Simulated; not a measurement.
**Density-of-states calculation, with input and output: RbHoS2**

System: RbHoS2 (R-3m, 4 atoms in the cell).
Method: DFT PBEsol, scalar-relativistic, plane waves, PAW, no spin polarisation.

It belongs to a series of runs on one base structure; here: no spin, no U: the state that is screened.

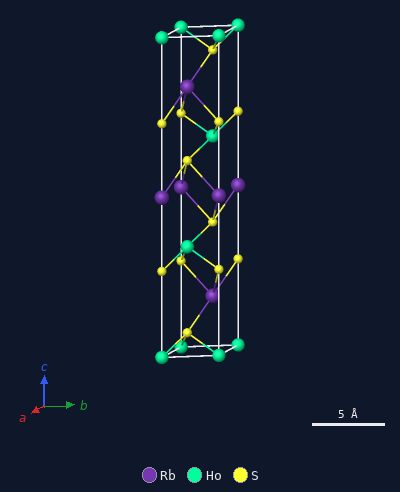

Figure 1. The structure (ball-and-stick view of the cell 3 times as large as that of the calculation, set on its symmetry axes, seen slightly off an axis). Near neighbours in the crystal (not all of them lie inside the picture): Rb has 6 S at 3.30 Å; Ho has 6 S at 2.76 Å; S has 3 Ho at 2.76 Å and 3 Rb at 3.30 Å.

The input
```yaml
crystal:
  lattice:
    - [2.0236378298, 1.1683478458, 7.5760417926]
    - [-2.0236378298, 1.1683478458, 7.5760417926]
    - [0.0, -2.3366956915, 7.5760417926]
  atoms:
    - { symbol: Rb, position: [0.5, 0.5, 0.5] }
    - { symbol: Ho, position: [0.0, 0.0, 0.0] }
    - { symbol: S, position: [0.2690792175, 0.2690792175, 0.2690792175] }
    - { symbol: S, position: [0.7309207825, 0.7309207825, 0.7309207825] }
basis:
  ecutwfc: 420
  ecutrho_ratio: 4
kpoints:
  mp_grid: { grid: [4, 4, 4] }
hamiltonian:
  xc: pbesol
scf:
  occupations: { method: gaussian, width: 0.05 }
  n_extra_bands: 21
output:
  forces: true
  stress: true
  eigenvalues: true
  populations: true
  hubbard: { sites: [{ species: Ho, l: f }] }
  dos: { projected: true, de: 0.02 }
  write_density: true
  write_potential: true
  elf: true
  volumetric_format: npy
```

Machine: 4 threads of AMD EPYC (Zen 5), 16 GiB of memory available, shared host.

Run as:
```bash
dft run input.yaml --threads 4 --pin off --max-ram 6144MiB --backend cpu --events-out ev --progress --plain --runs-dir out
```

The program's output
```
basis.fft_grid_basis auto: the FFT boxes are laid along the combinations [[1, -1, 0], [0, 1, 0], [0, -1, 1]] of the cell's own vectors, 4.047, 7.928 and 4.047 Å long. The dense box has 30×54×30 points. Along the cell's own vectors, as sized, it would have 54×54×54, 3.24 times as many. Of the 12 symmetry operations that the crystal satisfies within crystal.symmetry.tolerance (time reversal apart; of a slab, those that keep its plane) the dense box along the cell's own vectors carries 12, and the one as laid loses 8 of those. basis.fft_grid_basis: typed keeps the cell's own vectors: state it where this run's energies or levels are differenced outside the engine with another run's, or held beside a run that keeps those vectors. Those combinations have planes normal to reciprocal vector 3, as the cell's own vectors have. Each planar average written beside output.write_density, output.write_potential has a row for each plane of the box: 30. The volumetric files lie along those combinations, not along the cell's own vectors: a cube or XSF file states them, and fields.json those of NumPy files.
Ho: projections on atomic orbitals take those of the free atom [Kr 4d10] 4f11 5s2 5p6 5d0 6s2, of charge +0.00 (hamiltonian.pseudopotentials.projection_atoms); the dataset's partial waves leave at most 4.5e-4 of an orbital's norm unspanned inside its sphere
scf.n_extra_bands = 21 over 21 filled bands (N_el = 42.0): the run solves 42 bands
Engine: dft, x86_64-unknown-linux-gnu
Pseudopotentials: kind: paw
Pseudopotential: Rb, paw, valence charge 9, recommended cutoff 420 eV (normal), Rb.paw
Pseudopotential: Ho, paw, valence charge 21, recommended cutoff 420 eV (normal), Ho.paw
Pseudopotential: S, paw, valence charge 6, recommended cutoff 420 eV (normal), S.paw
Functional definition: PBEsol
  exchange = pbesol_x
  correlation = pbesol_c
Crystal: 4 atoms, lattice volume = 107.473 Å³
Basis set: ecut = 420 eV, 2089 PW (Γ), FFT grids on a1−a2, a2, −a2+a3, exchange–correlation on 60×108×60 points (8 copies of the dense FFT grid, shifted against one another)
Bands: 42, of which v1, the nominal top of the filled ones, is band 21 counted from 1 (20 counted from 0)
Symmetry: 12 space group operations
Space group: R-3m (ITA 166), of the structure as read, at distance tolerance 4.8e-5 Å
k-points: 13 of 64
Non-local potential: Rb, projectors of the file, l = 0: 3, l = 1: 2, l = 2: 2
Non-local potential: Ho, projectors of the file, l = 0: 3, l = 1: 2, l = 2: 2, l = 3: 3
Non-local potential: S, projectors of the file, l = 0: 2, l = 1: 2, l = 2: 2
PAW form: soft (Blöchl's): semilocal exchange-correlation on the pseudo side does not see the compensation charge
PAW frozen core: Rb, regenerated for the run's functional, and the local potential with it (the file was generated under x = pbe(κ = 0.804, μ = 0.2195149727645171), c = pbe(β = 0.06672455060314922))
PAW frozen core: Ho, regenerated for the run's functional, and the local potential with it (the file was generated under x = pbe(κ = 0.804, μ = 0.2195149727645171), c = pbe(β = 0.06672455060314922))
PAW frozen core: S, regenerated for the run's functional, and the local potential with it (the file was generated under x = pbe(κ = 0.804, μ = 0.2195149727645171), c = pbe(β = 0.06672455060314922))
PAW one-centre angular grid: Rb, 110 points (default); XC on 64 Gauss nodes
PAW one-centre angular grid: Ho, 590 points (default); XC on 64 Gauss nodes
PAW one-centre angular grid: S, 110 points (default); XC on 64 Gauss nodes
Initial density: superposition of atomic densities (neutral atoms: chi_scale 0, normalization atom), corrected by the library's trained network
Initial wavefunctions: pseudopotential atomic-orbital guess
Functional: x = pbesol(κ = 0.804, μ = 0.12345679012345678), c = pbesol(β = 0.046)
SCF iter   1: F=—  HF=-16199.033456 eV  |F-HF|=—  |Δ(HF+E_count)|=         —  Δρ=2.29e-2  dr2=6.99e-1  ethr=1.77e-3  ⟨swp⟩=5.7  Hψ=2540  notcnv=0  defer=116
preconditioner: auto → LDOS  [metal: Δε(μ)=0.011 eV  Ē_g=14.285 eV  σ=0.050 eV  W_gap=0.13  n_scr=28 (ndim 8)  ℏωp=22.1 eV  f_vac=0.046  D(μ)=41.13/eV (n_scr^D=1046)  β→1.0]
SCF iter   2: F=—  HF=-16199.039778 eV  |F-HF|=—  |Δ(HF+E_count)|=   6.32e-3  Δρ=2.99e-2  dr2=4.41e-1  ethr=1.67e-3  ⟨swp⟩=1.7  Hψ=669  notcnv=0  defer=136
SCF iter   3: F=—  HF=-16199.339312 eV  |F-HF|=—  |Δ(HF+E_count)|=   3.00e-1  Δρ=5.87e-2  dr2=1.01e0  ethr=1.05e-3  ⟨swp⟩=1.8  Hψ=414  notcnv=0  defer=159  recentre
SCF iter   4: F=—  HF=-16199.064318 eV  |F-HF|=—  |Δ(HF+E_count)|=   2.75e-1  Δρ=3.32e-2  dr2=3.18e-1  ethr=1.05e-3  ⟨swp⟩=1.9  Hψ=695  notcnv=0  defer=149
SCF iter   5: F=—  HF=-16199.015552 eV  |F-HF|=—  |Δ(HF+E_count)|=   4.88e-2  Δρ=2.01e-2  dr2=1.51e-1  ethr=7.58e-4  ⟨swp⟩=1.6  Hψ=396  notcnv=0  defer=157
SCF iter   6: F=—  HF=-16198.996112 eV  |F-HF|=—  |Δ(HF+E_count)|=   1.94e-2  Δρ=8.65e-3  dr2=3.40e-2  ethr=3.60e-4  ⟨swp⟩=1.5  Hψ=388  notcnv=0  defer=165
SCF iter   7: F=—  HF=-16198.994207 eV  |F-HF|=—  |Δ(HF+E_count)|=   1.91e-3  Δρ=7.44e-3  dr2=5.83e-2  ethr=8.09e-5  ⟨swp⟩=1.5  Hψ=395  notcnv=0  defer=165
SCF iter   8: F=—  HF=-16198.993585 eV  |F-HF|=—  |Δ(HF+E_count)|=   6.22e-4  Δρ=7.11e-3  dr2=3.98e-2  ethr=8.09e-5  ⟨swp⟩=1.0  Hψ=449  notcnv=0  defer=165
SCF iter   9: F=—  HF=-16198.993059 eV  |F-HF|=—  |Δ(HF+E_count)|=   5.26e-4  Δρ=6.92e-3  dr2=2.55e-2  ethr=8.09e-5  ⟨swp⟩=1.0  Hψ=399  notcnv=0  defer=165
SCF iter  10: F=—  HF=-16198.991070 eV  |F-HF|=—  |Δ(HF+E_count)|=   1.99e-3  Δρ=3.78e-3  dr2=4.47e-3  ethr=6.08e-5  ⟨swp⟩=1.6  Hψ=513  notcnv=0  defer=165
SCF iter  11: F=—  HF=-16198.990713 eV  |F-HF|=—  |Δ(HF+E_count)|=   3.57e-4  Δρ=1.23e-3  dr2=1.58e-3  ethr=1.07e-5  ⟨swp⟩=1.0  Hψ=445  notcnv=0  defer=165
SCF iter  12: F=—  HF=-16198.990666 eV  |F-HF|=—  |Δ(HF+E_count)|=   4.68e-5  Δρ=8.53e-4  dr2=8.91e-4  ethr=3.76e-6  ⟨swp⟩=1.0  Hψ=381  notcnv=0  defer=165
SCF iter  13: F=—  HF=-16198.990642 eV  |F-HF|=—  |Δ(HF+E_count)|=   2.45e-5  Δρ=5.66e-4  dr2=1.76e-4  ethr=2.12e-6  ⟨swp⟩=1.0  Hψ=381  notcnv=0  defer=165
SCF iter  14: F=—  HF=-16198.990641 eV  |F-HF|=—  |Δ(HF+E_count)|=   2.66e-7  Δρ=6.35e-4  dr2=1.29e-4  ethr=4.19e-7  ⟨swp⟩=1.0  Hψ=381  notcnv=0  defer=165
SCF iter  15: F=—  HF=-16198.990632 eV  |F-HF|=—  |Δ(HF+E_count)|=   9.29e-6  Δρ=9.18e-5  dr2=7.90e-6  ethr=3.06e-7  ⟨swp⟩=1.0  Hψ=381  notcnv=0  defer=165
SCF iter  16: F=—  HF=-16198.990601 eV  |F-HF|=—  |Δ(HF+E_count)|=   3.07e-5  Δρ=5.23e-5  dr2=2.14e-6  ethr=1.88e-8  ⟨swp⟩=1.0  Hψ=381  notcnv=0  defer=165
SCF iter  17: F=—  HF=-16198.990602 eV  |F-HF|=—  |Δ(HF+E_count)|=   4.16e-7  Δρ=6.93e-5  dr2=1.87e-6  ethr=5.09e-9  ⟨swp⟩=1.9  Hψ=589  notcnv=0  defer=165
SCF iter  18: F=—  HF=-16198.990602 eV  |F-HF|=—  |Δ(HF+E_count)|=   1.86e-8  Δρ=3.54e-5  dr2=4.79e-7  ethr=4.46e-9  ⟨swp⟩=1.0  Hψ=381  notcnv=0  defer=165
SCF iter  19: F=—  HF=-16198.990602 eV  |F-HF|=—  |Δ(HF+E_count)|=   1.20e-8  Δρ=1.26e-5  dr2=5.69e-8  ethr=2.38e-10  ⟨swp⟩=14.8  Hψ=4409  notcnv=0
SCF iter  20: F=-16198.990602 eV  HF=-16198.990602 eV  |F-HF|=5.31e-9  |Δ(HF+E_count)|=   3.54e-9  Δρ=2.47e-6  dr2=2.87e-9  ethr=1.35e-10  ⟨swp⟩=7.8  Hψ=2206  notcnv=0
SCF 1 converged in 20 iterations: F = -16198.990602 eV  dr2 = 2.87e-9
  greatest PAW one-centre occupation: 0.995 electrons in one spin orbital (limit 2), on the Ho atom at site 1 (counted from 0), in its partial waves of l = 0
```

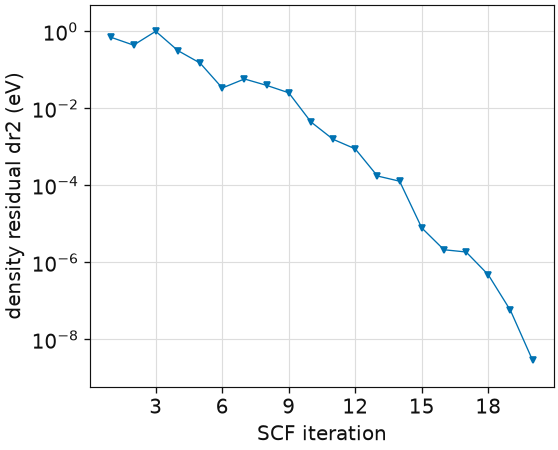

Figure 2. Convergence of the self-consistent field: density residual dr2 against the SCF iteration. The residual comes down, with one marked jump up, by a factor of about 2.5, at step 3.

```
SCF converged after 20 iterations
Free energy (F): -16198.990602 eV
Harris-Foulkes:  -16198.990602 eV  (|F-HF|=5.31e-9)
Internal energy: -16198.933034 eV  (E = F + TS)
E sigma→0 (E₀):  -16198.961818 eV
Entropy (-TS):   -0.057568 eV (-14.392 meV/atom)
Fermi energy:    6.967824 eV
--- Per-component energies (eV) ---
  E_band       = -111.655298
  E_kinetic    = 779.241703
  E_local      = -5947.577152  (includes V_loc(G=0)·N_el)
  E_nonlocal   = 866.225322
  E_hartree    = 2494.596316
  E_xc         = -516.258935
  E_vxc        = -535.820765  (∫ρ·V_xc dr)
  E_paw        = -10631.786519  (= ΣΔE_a)
  E_vpaw       = -262.915144  (= ΣTr[D̂ρ^β])
  E_aug_tail   = 0.000033  (compensation charges beyond the density's cutoff)
  E_ewald      = -3244.512462
  E_core_change = 1.138660  (= ΣΔE_core)
  E_smearing   = -0.057568  (= −TS)
  E_closure    = -0.000000  (closes the sum)
  Σ components = -16198.990602   (vs F -16198.990602, Δ=0.00e0)
--- Forces (eV/Å), atoms counted from 1 ---
  atom   1  Rb     0.00000000     0.00000000    -0.00000000
  atom   2  Ho    -0.00000000     0.00000000     0.00000000
  atom   3  S     -0.00000000     0.00000000     0.29086765
  atom   4  S      0.00000000    -0.00000000    -0.29086765
  max |Σ_I F_I| component: 5.55e-17 eV/Å
--- Stress (GPa, compression-positive) ---
       -1.865599       0.000000      -0.000000
        0.000000      -1.865599       0.000000
       -0.000000       0.000000      -1.632994
  P = ⅓ Tr σ = -1.7881 GPa (-17.881 kbar)
--- Band table (eV; the first three rows and the last of 13) ---
  k-point 0: bands = ["-38.9958", "-19.3570", "-14.2931", "-14.1377", "-14.1377", "-4.9305", "-4.6129", "-3.2917", "-3.2917", "-2.8545", "3.5865", "4.9897", "4.9897", "5.7795", "5.9785", "5.9785", "6.8970", "6.8970", "6.9080", "6.9174", "7.2778", "7.3844", "7.3844", "9.8074", "10.6784", "10.8288", "10.8288", "12.2802", "12.5161", "12.5161", "13.2124", "14.3364", "14.3364", "15.9323", "15.9323", "16.0078", "16.7836", "16.7836", "17.4521", "19.1669", "19.1669", "19.3063"]
  k-point 1: bands = ["-38.9925", "-19.3311", "-14.2681", "-14.2520", "-14.1612", "-4.6719", "-4.4980", "-3.4711", "-3.3618", "-3.0610", "4.0604", "4.5817", "4.9340", "5.1281", "5.7632", "5.8392", "6.8809", "6.8911", "6.9099", "6.9177", "6.9523", "7.1067", "7.1243", "10.1370", "10.9332", "11.8476", "11.9213", "12.2338", "12.6340", "13.0921", "13.8369", "14.7238", "14.7603", "15.2176", "15.8626", "16.3394", "17.4180", "18.0144", "18.2150", "19.3412", "19.4586", "19.7092"]
  k-point 2: bands = ["-38.9891", "-19.3051", "-14.3737", "-14.2300", "-14.1846", "-4.7113", "-4.0471", "-3.6163", "-3.4301", "-3.2852", "3.6708", "4.4446", "5.2398", "5.2413", "5.2969", "5.5399", "6.8066", "6.8314", "6.8353", "6.8952", "6.9499", "7.0138", "7.0799", "9.7606", "10.8450", "12.4873", "12.8389", "13.0840", "13.7662", "14.0893", "14.1672", "14.5524", "14.6036", "15.4814", "16.8252", "17.1854", "17.6007", "18.1553", "18.2596", "18.6691", "18.8606", "18.9529"]
  k-point 12: bands = ["-38.9958", "-19.3570", "-14.2925", "-14.1377", "-14.1377", "-5.2049", "-4.1177", "-3.2918", "-3.2918", "-3.1169", "4.0792", "5.0416", "5.0416", "5.1279", "5.9173", "5.9173", "6.8963", "6.8963", "6.9013", "6.9174", "7.0647", "7.3313", "7.3313", "10.6982", "10.7822", "10.9474", "10.9474", "11.9330", "12.9820", "13.4151", "13.4151", "13.5468", "13.5468", "14.5390", "14.5390", "16.9805", "17.6890", "18.4136", "18.5929", "18.5929", "19.2794", "19.6406"]
--- Löwdin populations: 4 sites ---
  site symbol       q [e]
     0     Rb      8.2122
     1     Ho     20.9226
     2      S      6.3704
     3      S      6.3704
  spilling = 0.002965 (of n_electrons = 42.000000)
--- Occupation matrices: 1 shell (Löwdin-built; ε = 2.00e-2, provisional) ---
  Ho1 f_4F: site group D3d (-3m)
  Ho1 f_4F -      Tr n = 5.2954  λ = 0.642 0.732 0.732 0.737 0.802 0.802 0.849  [y(3x2-y2) 0.67 (T1u 0.99) A2u(1.00) | 3× z(x2-y2) 0.33 (T1u 0.58) Eu(0.67) | 2× xz2 0.50 (T2u 0.86) Eu(1.00) | x(x2-3y2) 1.00 (T2u 1.00) A1u(1.00)]
  Tr n, λ and their labels are of the run-group-symmetrised matrices; stabiliser: 24 of 24 elements of G0×{1,Θ} (closed), max defect 4.3e-15 at τ = 4.2e-3
```

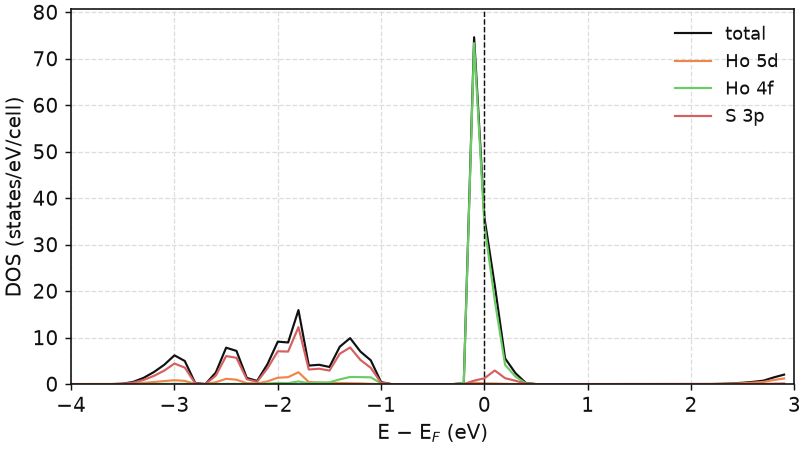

Figure 3. Density of states (projected on Löwdin-orthogonalised atomic shells), with energies from the Fermi level. There are states at the Fermi level: a metal at this level of theory.

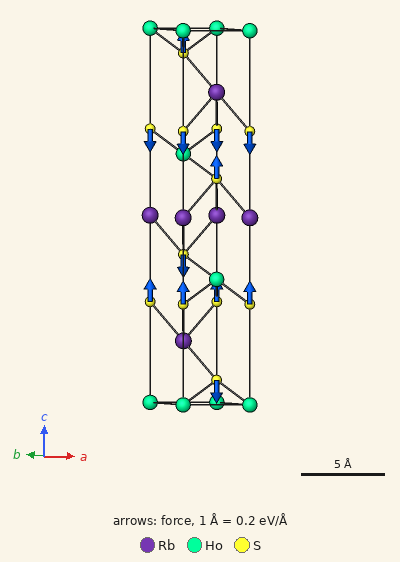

Figure 4. Forces on the atoms as blue arrows (ball-and-stick view of the cell 3 times as large as that of the calculation, set on its symmetry axes, seen at an oblique angle). The largest act on S3, S4 (0.29 eV/Å). Atoms are counted from 1 in the order of the input and aren't labelled in the picture. The geometry is not a stationary point of this energy.

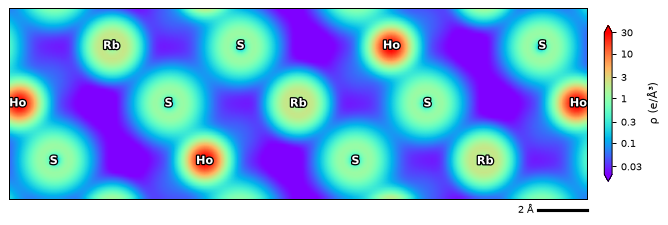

Figure 5. Valence electron density on the (110) plane of the conventional cell. The plane passes through Rb, Ho and S nuclei. Ho–S (2.76 Å): ρ is about 0.3 e/Å³ halfway. Rb–S (3.30 Å): ρ is about 0.1 e/Å³ halfway. Away from the nuclei the density in this plane falls to 0.009 e/Å³ at its lowest. The fields are those of the smooth PAW valence density.

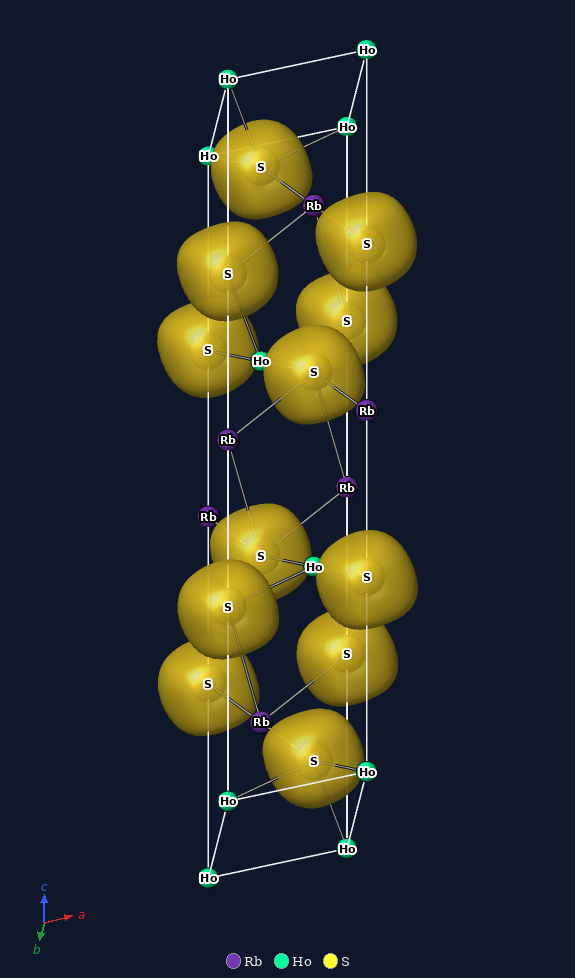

Figure 6. Isosurface of the ELF at 0.65 (yellow), seen at an oblique angle. Only the valence region is drawn (cores and ρ < 0.01 e/Å³ removed). Sticks mark near contacts. The outline is the cell set on symmetry axes. Along the contacts the grid gives the following. Ho–S (2.76 Å): the ELF is about 0.25 at the midpoint; a polar contact without a shared pair, in a metal. Rb–S (3.30 Å): the ELF peaks at about 0.85 in the valence shell of S, 0.9 Å from its nucleus, and drops to about 0.05 between the two atoms; no shared pair; the contact is polar.

Summary

| quantity | value |
| --- | --- |
| outcome | converged |
| space group (tolerance 0.01 Å) | R-3m (166) |
| electrons treated | 42 |
| free energy | −16198.9906 eV |
| Fermi energy | 6.968 eV |
| gap on the k-point mesh | none (metallic) |
| pressure | −1.79 GPa |
| largest force (length of the vector) | 0.291 eV/Å |
| wall time | 0.93 s (CPU time 2.8 s) |
| peak memory | 0.51 GiB |

The f shell of Ho is treated without spin polarisation, U or a localised state, so a metallic result may be an artefact of the set-up.
